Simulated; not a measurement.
# Nb wire along [100], 5 atoms a period: bands by functional and under strain, part 2 of 4

Wanted: the relaxed geometry and the bands of the Nb wire along [100], 5 atoms a period.

DFT PBE, plane waves, PAW; relaxation of a wire's period (the session's first sound run).

So far. Step 2 (Relaxation of atoms and period): The cell's length comes to 3.140 Å with spin left out.

### Step 3. The perfect wire

This step: DFT PBE, plane waves, PAW; channels and complex bands of a perfect wire.

At the relaxed period the Bloch states of the perfect wire are found at each energy: those that move forward count the open channels, and those that decay describe how a disturbance dies away inside the wire itself. An energy step of 0.035 eV is under the 0.039 eV that the program asks for its thermal average at 300 K.

input.yaml reads:

```yaml
crystal:
  lattice:
    - [10.11, 0.0, 0.0]
    - [0.0, 10.11, 0.0]
    - [0.0, 0.0, 3.1396512886]
  atoms:
    - { symbol: Nb, position: [0.5, 0.5, 0.0] }
    - { symbol: Nb, position: [0.355080967, 0.355080967, 0.5] }
    - { symbol: Nb, position: [0.355080967, 0.644919033, 0.5] }
    - { symbol: Nb, position: [0.644919033, 0.355080967, 0.5] }
    - { symbol: Nb, position: [0.644919033, 0.644919033, 0.5] }
kpoints:
  mp_grid: { grid: [1, 1, 26] }
  band_path: { path: ["Γ", Z], npoints: 50 }
scf:
  occupations: { method: fermi_dirac, width: 0.05 }
hamiltonian:
  xc: pbe
output:
  transmission:
    e_range: [-2, 2]
    de: 0.035
    kmesh: [1, 1]
    reduced_basis: true
    leads: [[0, 0]]
  dos: { e_range: [-5, 4] }
  write_potential: true
  write_density: true
  volumetric_format: npy
  elf: true
```

Launch:

```
$ dft run input.yaml --threads 8 --pin off --max-ram 16384MiB --backend cpu --events-out ev --progress --plain --runs-dir out
```

Numbers of over 12 decimals in the logs are rounded to 6 here.

What it wrote:

```text
[...]
Crystal: 5 atoms, lattice volume = 320.910 Å³
Basis set: ecut = 420 eV, 6255 PW (Γ)
Bands: 39, of which v1, the nominal top of the filled ones, is band 33 counted from 1 (32 counted from 0)
Symmetry: 16 space group operations
[...]
k-points: 14 of 26
[...]
SCF iter   1: F=—  HF=-22750.512489 eV  |F-HF|=—  |Δ(HF+E_count)|=         —  Δρ=8.32e-3  dr2=2.50e-1  ethr=1.77e-3  ⟨swp⟩=8.6  Hψ=2444  notcnv=0
[...]
SCF iter   9: F=-22750.469415 eV  HF=-22750.469415 eV  |F-HF|=1.50e-8  |Δ(HF+E_count)|=   1.31e-7  Δρ=2.14e-6  dr2=1.56e-8  ethr=1.54e-10  ⟨swp⟩=5.5  Hψ=1517  notcnv=0
SCF 1 converged in 9 iterations: F = -22750.469415 eV  dr2 = 1.56e-8
[...]
NSCF: frozen V_eff on 51 k-points
transmission: 4 of 24 steps passed
transmission: 8 of 24 steps passed
[...]
transmission: 24 of 24 steps passed
WARN: The output density's exchange-correlation potential varies sharply where the density is thin. Do not read a vacuum level from v_tot or v_xc, or from such a field of the output density. On a cell that repeats whose density bears no net charge and no dipole along the vacuum's axis use v_es (v_loc + v_h of the components); under efield.dipole_correction with no amplitude use v_es + v_field, which holds any externa [...]
SCF converged after 9 iterations
Free energy (F): -22750.469415 eV
[...]
Internal energy: -22750.384588 eV  (E = F + TS)
E sigma→0 (E₀):  -22750.427002 eV
Entropy (-TS):   -0.084828 eV (-16.966 meV/atom)
Fermi energy:    2.892019 eV
[...]
--- Band table (eV; the first three rows and the last of 14) ---
  k-point 0: bands = [... 29 lower, 1.6786, 1.6786, 2.8103, 2.8103, 3.1647, 3.4869, 3.4869, 3.5756, ... 2 higher]
  k-point 1: bands = [... 29 lower, 1.7688, 1.7688, 2.8537, 2.8537, 3.0874, 3.4983, 3.4983, 3.5391, ... 2 higher]
  k-point 2: bands = [... 29 lower, 1.8802, 1.8802, 2.9025, 2.9691, 2.9691, 3.3009, 3.5335, 3.5335, ... 2 higher]
  k-point 13: bands = [... 29 lower, 2.2451, 2.7234, 2.7234, 3.0883, 3.0883, 3.5616, 3.7185, 4.7126, ... 2 higher]
--- Transmission ---
  basis      : 885 plane waves across, 4 finite elements along
  points     : 1, standing for a mesh of 1 x 1
  filling    : by the input's occupations and mesh, since the crystals that have channels conduct as metals do. If one of these is a semiconductor, that mesh has misplaced its level
  energies   : 115 from -2.000000 to 1.990000 eV about the Fermi level, 0.035000 eV apart; the leads are filled to 0.000000 eV, and channels, transmission and decay are at -0.005000 eV
  crystal 0  : Nb5, at the sites [0, 0], period 3.1397 Å: whole cells are its period
    offset         : up to 0.0000 Å between an atom of the period and one for which it stands
    filled         : 14.7 meV over the level at which it is neutral
    channels       : 7.000000e0 a spin
    conductance    : 5.3454e14 S/m² at 300 K; may be off by some 0.0 % by where its bands' edges are placed, 0.4 % from the distance to neutral
```

It took 1.8 min on 8 threads of Arm Neoverse V1, shared host; peak memory 2.5 GiB.

This step gave:

* energy at zero smearing: -22750.4270 eV
* channels at the energy nearest the Fermi level, one spin: 7
* conductance of the lead as this run defines it: 7.052 G₀
* band gap: 0 eV

Table of open channels of the lead, one spin by energy, zero at the Fermi level:

| energy (eV) | open channels of the lead, one spin |
| --- | --- |
| -2.000 | 2 |
| -1.790 | 3 |
| -1.615 | 5 |
| -1.405 | 5 |
| -1.195 | 9 |
| -0.985 | 4 |
| -0.810 | 4 |
| -0.600 | 3 |
| -0.390 | 5 |
| -0.215 | 5 |
| -0.005 | 7 |
| 0.205 | 9 |
| 0.415 | 8 |
| 0.590 | 4 |
| 0.800 | 3 |
| 1.010 | 4 |
| 1.185 | 7 |
| 1.395 | 8 |
| 1.605 | 12 |
| 1.815 | 10 |

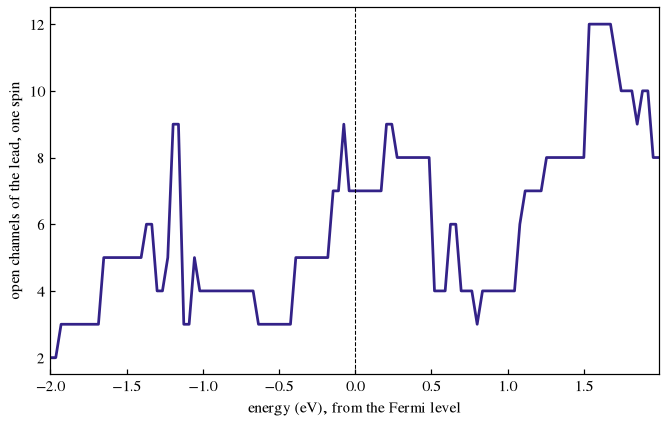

Open channels of the lead, one spin against energy.

The slowest values at each energy, most degenerate partners merged, listed up to 1.5 1/Å. The Im kz of the slowest decaying states by energy, zero at the Fermi level:

| energy (eV) | decay 1 (Å⁻¹) | decay 2 (Å⁻¹) | decay 3 (Å⁻¹) | decay 4 (Å⁻¹) |
| --- | --- | --- | --- | --- |
| -2.0000 | 0.109 | 0.123 | 0.184 | 0.362 |
| -1.7550 | 0.0740 | 0.183 | 0.348 | 0.356 |
| -1.5100 | 0.120 | 0.160 | 0.229 | 0.279 |
| -1.2650 | 0.0299 | 0.0385 | 0.0908 | 0.161 |
| -0.9850 | 0.130 | 0.156 | 0.160 | 0.172 |
| -0.7400 | 0.139 | 0.165 | 0.215 | 0.256 |
| -0.4950 | 0.0854 | 0.144 | 0.154 | 0.208 |
| -0.2500 | 0.101 | 0.141 | 0.189 | 0.241 |
| -0.0050 | 0.102 | 0.290 | 0.303 | 0.345 |
| 0.2400 | 0.196 | 0.317 | 0.321 | 0.392 |
| 0.4850 | 0.109 | 0.237 | 0.247 | 0.321 |
| 0.7650 | 0.0767 | 0.0896 | 0.107 | 0.134 |
| 1.0100 | 0.0538 | 0.0654 | 0.108 | 0.115 |
| 1.2550 | 0.107 | 0.198 | 0.306 | 0.351 |
| 1.5000 | 0.0360 | 0.223 | 0.279 | 0.341 |
| 1.7450 | 0.0224 | 0.194 | 0.241 | 0.268 |

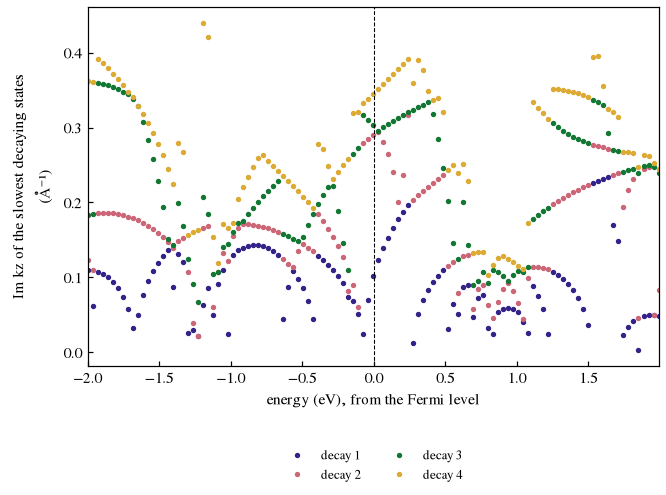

Im kz of the slowest decaying states, plotted against energy.

Electronic bands along the path, in eV, zero at the Fermi level:

| point | band 30 | band 31 | band 32 | band 33 | band 34 | band 35 | band 36 | band 37 |
| --- | --- | --- | --- | --- | --- | --- | --- | --- |
| Γ | -1.21 | -1.21 | -0.08 | -0.08 | 0.27 | 0.59 | 0.59 | 0.68 |
| Z | -0.65 | -0.17 | -0.17 | 0.20 | 0.20 | 0.67 | 0.83 | 1.82 |

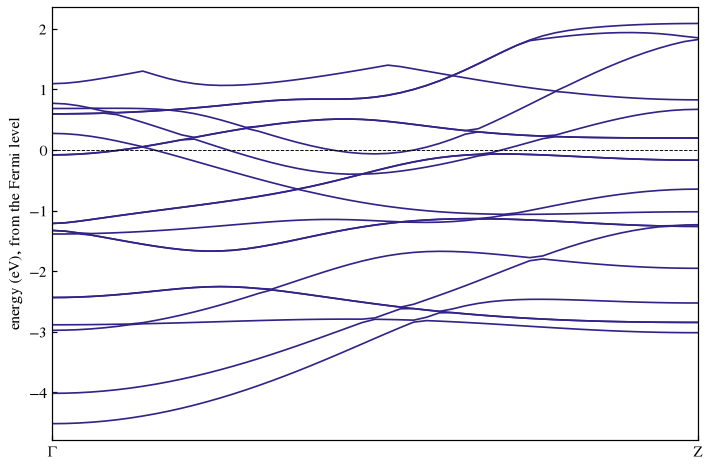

Electronic bands along the path.

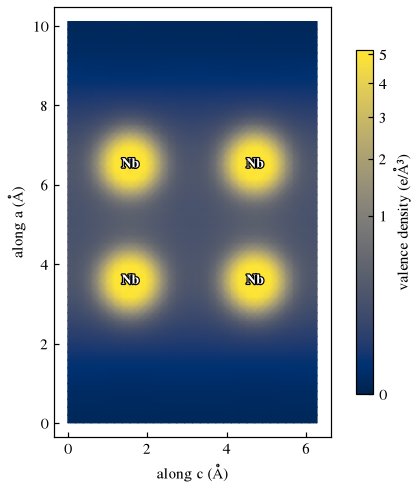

Valence density in the ca plane at fractional y = 0.355, with atoms of Nb within 0.2 Å of it. It is the smooth field of the valence electrons, not physical close to the nuclei. The colour scale is stretched toward low values.

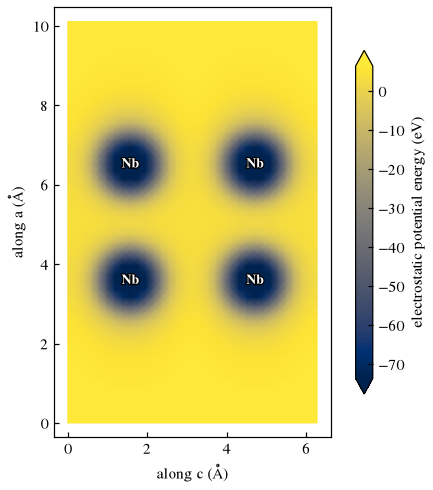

Electrostatic potential energy in the ca plane at fractional y = 0.355, with atoms of Nb within 0.2 Å of it. With pseudopotentials it is smooth inside the atoms' cores, unlike the true potential.

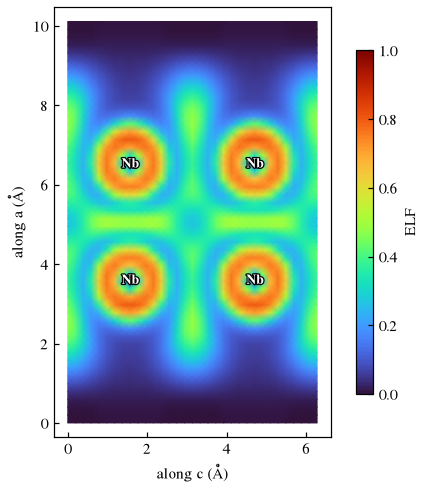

ELF in the ca plane at fractional y = 0.355, with atoms of Nb within 0.2 Å of it. It is the smooth field of the valence electrons, not physical close to the nuclei.

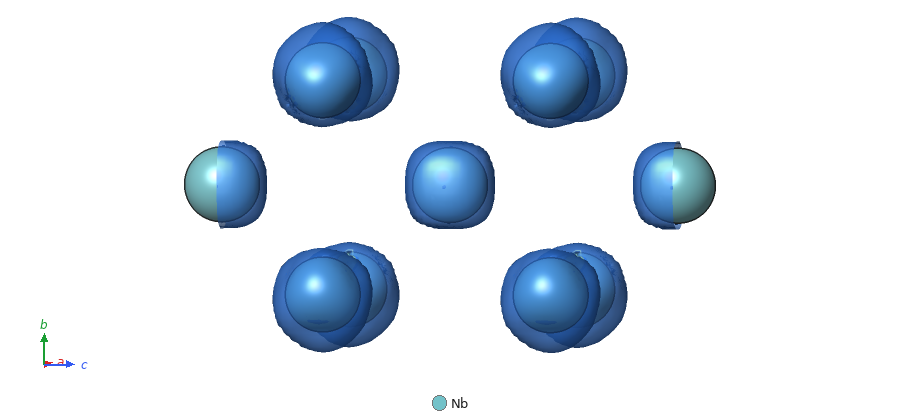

Surface of ELF = 0.73. 1×1×2 cells are drawn.

By hand: the program gives 5.3454 × 10^14 S/m² over the cell's cross-section of 102.21 Å² = 1.022 × 10^-18 m², so one cell conducts 5.464 × 10^-4 S. Divided by G0 = 2e²/h = 7.748 × 10^-5 S this is 7.05 G0, a resistance of 1.83 kΩ.

At the computed energy nearest the Fermi level there are 7 channels a spin, and the thermal average gives 7.05 G₀.

### Step 4. Another level of theory, level LDA, cutoff 420 eV

This step: DFT LDA, plane waves, PAW; bands of a perfect wire at the PBE geometry.

The atoms stay at the PBE geometry and the functional changes. At fixed atoms LDA and the gradient-corrected functionals usually give like bands; this run checks that. Against the first PBE run of this kind, the mesh along the wire has 20 points against 26.

input.yaml, the sections that differ from step 3:

```yaml
kpoints:
  mp_grid: { grid: [1, 1, 20] }
  band_path: { path: ["Γ", Z], npoints: 50 }
hamiltonian:
  xc: lda
# crystal, scf: as in step 3
# output: removed
```

What it wrote:

```text
[...]
Crystal: 5 atoms, lattice volume = 320.910 Å³
Basis set: ecut = 420 eV, 6255 PW (Γ)
Bands: 39, of which v1, the nominal top of the filled ones, is band 33 counted from 1 (32 counted from 0)
Symmetry: 16 space group operations
[...]
k-points: 11 of 20
[...]
SCF iter   1: F=—  HF=-22200.680064 eV  |F-HF|=—  |Δ(HF+E_count)|=         —  Δρ=8.91e-3  dr2=2.39e-1  ethr=1.77e-3  ⟨swp⟩=8.5  Hψ=1968  notcnv=0
[...]
SCF iter   9: F=-22200.622110 eV  HF=-22200.622110 eV  |F-HF|=9.49e-9  |Δ(HF+E_count)|=   5.78e-8  Δρ=3.41e-6  dr2=2.96e-8  ethr=1.54e-10  ⟨swp⟩=5.5  Hψ=1201  notcnv=0
SCF 1 converged in 9 iterations: F = -22200.622110 eV  dr2 = 2.96e-8
[...]
SCF converged after 9 iterations
Free energy (F): -22200.622110 eV
[...]
Internal energy: -22200.532611 eV  (E = F + TS)
E sigma→0 (E₀):  -22200.577361 eV
Entropy (-TS):   -0.089499 eV (-17.900 meV/atom)
Fermi energy:    2.626605 eV
[...]
--- Band table (eV; the first three rows and the last of 11) ---
  k-point 0: bands = [... 29 lower, 1.4078, 1.4078, 2.5321, 2.5321, 2.8851, 3.1888, 3.1888, 3.2533, ... 2 higher]
  k-point 1: bands = [... 29 lower, 1.5356, 1.5356, 2.6034, 2.6034, 2.7572, 3.2043, 3.2074, 3.2074, ... 2 higher]
  k-point 2: bands = [... 29 lower, 1.6799, 1.6799, 2.4827, 2.7795, 2.7795, 2.8775, 3.2247, 3.2651, ... 2 higher]
  k-point 10: bands = [... 29 lower, 1.9561, 2.4693, 2.4693, 2.8101, 2.8101, 3.3238, 3.4095, 4.3875, ... 2 higher]
```

The job ended after 3.2 s (8 threads; peak memory 0.89 GiB; 23 s of CPU time).

Numbers from this step:

```
energy at zero smearing : -22200.5774 eV
```

Electronic bands along the path, in eV, zero at the Fermi level:

| point | band 30 | band 31 | band 32 | band 33 | band 34 | band 35 | band 36 | band 37 |
| --- | --- | --- | --- | --- | --- | --- | --- | --- |
| Γ | -1.22 | -1.22 | -0.09 | -0.09 | 0.26 | 0.56 | 0.56 | 0.63 |
| Z | -0.67 | -0.16 | -0.16 | 0.18 | 0.18 | 0.70 | 0.78 | 1.76 |

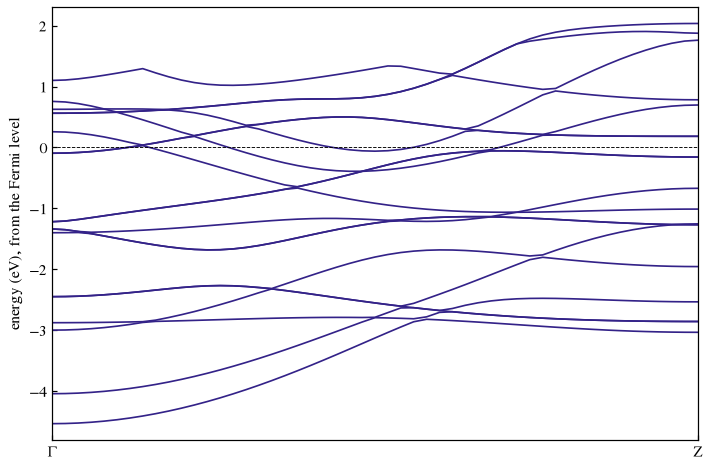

Electronic bands along the path.

Bands cross the Fermi level, as under PBE at the relaxed period.

### Step 5. Another level of theory, level PBEsol, cutoff 420 eV

This step: DFT PBEsol, plane waves, PAW; bands of a perfect wire at the PBE geometry.

The atoms stay at the PBE geometry and the functional changes. At fixed atoms LDA and the gradient-corrected functionals usually give like bands; this run checks that. Against the first PBE run of this kind, the mesh along the wire has 20 points against 26.

Edit input.yaml of step 4 so:

```diff
@@ -17,2 +17,2 @@
 hamiltonian:
-  xc: lda
+  xc: pbesol
```

What it wrote:

```text
[...]
Crystal: 5 atoms, lattice volume = 320.910 Å³
Basis set: ecut = 420 eV, 6255 PW (Γ)
Bands: 39, of which v1, the nominal top of the filled ones, is band 33 counted from 1 (32 counted from 0)
Symmetry: 16 space group operations
[...]
k-points: 11 of 20
[...]
--- Band table (eV; the first three rows and the last of 11) ---
  k-point 0: bands = [... 29 lower, 1.5941, 1.5941, 2.7231, 2.7231, 3.0763, 3.4041, 3.4041, 3.4886, ... 2 higher]
  k-point 1: bands = [... 29 lower, 1.7198, 1.7198, 2.7952, 2.7952, 2.9492, 3.4124, 3.4234, 3.4234, ... 2 higher]
  k-point 2: bands = [... 29 lower, 1.8615, 1.8615, 2.6755, 2.9714, 2.9714, 3.0698, 3.4437, 3.4838, ... 2 higher]
  k-point 10: bands = [... 29 lower, 2.1523, 2.6411, 2.6411, 3.0027, 3.0027, 3.4756, 3.6152, 4.6209, ... 2 higher]
[key lines of the parts left out:]
SCF converged after 9 iterations
Free energy (F): -22465.329541 eV
Fermi energy:    2.807521 eV
```

It took 3.2 s on 8 threads; peak memory 0.91 GiB; 23 s of CPU time.

Electronic bands along the path, in eV, zero at the Fermi level:

| point | band 30 | band 31 | band 32 | band 33 | band 34 | band 35 | band 36 | band 37 |
| --- | --- | --- | --- | --- | --- | --- | --- | --- |
| Γ | -1.21 | -1.21 | -0.08 | -0.08 | 0.27 | 0.60 | 0.60 | 0.68 |
| Z | -0.66 | -0.17 | -0.17 | 0.20 | 0.20 | 0.67 | 0.81 | 1.81 |

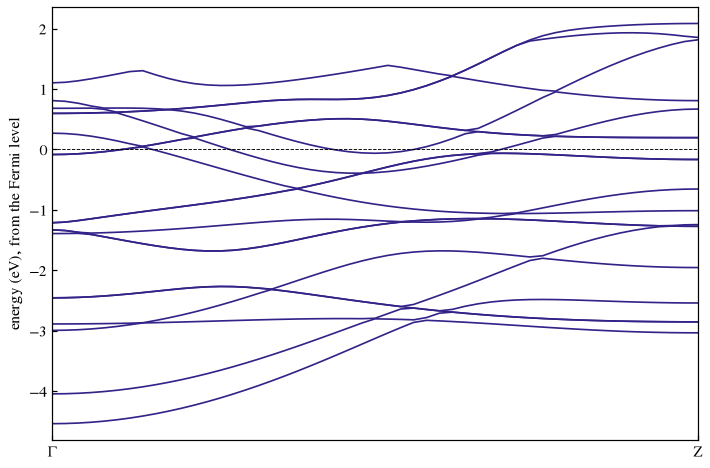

Electronic bands along the path.

Bands cross the Fermi level, as under PBE at the relaxed period.

### Step 6. Levels at the same atoms, level r2SCAN, cutoff 500 eV

This step: DFT r2SCAN, plane waves, PAW; bands of a perfect wire at the PBE geometry.

The atoms stay at the PBE geometry and the functional changes. r2SCAN also reads the kinetic-energy density; it often gives larger moments and wider gaps than PBE, at a higher cost. Against the first PBE run of this kind, the cutoff is 500 eV against 420 and the mesh along the wire has 20 points against 26.

Edit input.yaml of step 5 so:

```diff
@@ -17,2 +17,2 @@
 hamiltonian:
-  xc: pbesol
+  xc: r2scan
```

What it wrote:

```text
[...]
Crystal: 5 atoms, lattice volume = 320.910 Å³
Basis set: ecut = 500 eV, 8207 PW (Γ), exchange–correlation on 300×300×96 points (64 copies of the dense FFT grid, shifted against one another)
Bands: 39, of which v1, the nominal top of the filled ones, is band 33 counted from 1 (32 counted from 0)
Symmetry: 16 space group operations
[...]
k-points: 11 of 20
[...]
--- Band table (eV; the first three rows and the last of 11) ---
  k-point 0: bands = [... 29 lower, 1.5768, 1.5768, 2.8557, 2.8557, 3.1439, 3.5861, 3.5861, 3.6798, ... 2 higher]
  k-point 1: bands = [... 29 lower, 1.7074, 1.7074, 2.9310, 2.9310, 3.0382, 3.4724, 3.6092, 3.6092, ... 2 higher]
  k-point 2: bands = [... 29 lower, 1.8454, 1.8454, 2.7871, 3.1118, 3.1118, 3.1133, 3.6054, 3.6832, ... 2 higher]
  k-point 10: bands = [... 29 lower, 2.2773, 2.6686, 2.6686, 3.1292, 3.1292, 3.4847, 3.9126, 4.7269, ... 2 higher]
[key lines of the parts left out:]
SCF converged after 10 iterations
Free energy (F): -22806.663954 eV
Fermi energy:    2.869911 eV
```

Run time: 8.1 s. Hardware: 8 threads; peak memory 1.5 GiB; 62 s of CPU time.

Bands cross the Fermi level, as under PBE at the relaxed period.

(Continued in part 3 of 4.)

[Logs are printed without paths, hosts, clocks, repeated set-up lines and the standing remarks that a program may print on its own settings, such as how far it seeks lower states.]

[Hosts, paths, dates, database ids (printed as entryN), source tags and the programs' standing remarks are cut or masked in the printed files.]
